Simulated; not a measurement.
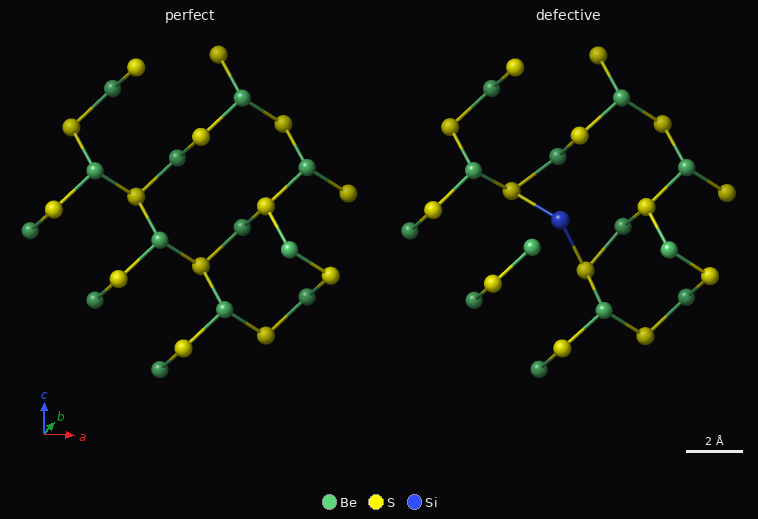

Left: perfect BeS. Right: the same region with one point defect, after relaxing the atoms in a supercell of 64 sites. Style: ball-and-stick. Shown: the atoms within 6.0 Å of one point, in a slice 3.4 Å thick across the line of sight, slightly off an axis.

Theory: DFT, PBEsol, PAW, plane waves. (plane-wave cutoff 420 eV; k-point mesh 1 × 1 × 1; mesh shifted by (0.25, 0.25, 0.25); no spin polarisation) Fermi-Dirac smearing of 0.01 eV. The axes drawn are those of the host's conventional cell.

**What kind of defect was made?**

An extra silicon atom is put between the host's atoms (an interstitial).

The charge state of the cell is 0.

**How does the lattice respond?**

The Si atom starts with 4 Be at 2.09 to 2.10 Å, 6 S at 2.42 Å around its place and ends with 1 Be at 2.02 Å, 2 S at 2.24 Å. Of the host's atoms, a beryllium atom moves furthest from its site, by 1.05 Å. The Si atom itself moves about 0.96 Å from where it was put, the exact value depending on how a shift of the host is counted.

The PBEsol relaxation behind this (65 atoms in its input) took 84 s of wall time on 8 threads of Arm Neoverse V1. Command: `dft run in.yaml --threads 8 --pin off --max-ram 13300MiB --runs-dir r --events-out ev --progress --plain`. The machine was shared, so the time is rough. The program was a development build.
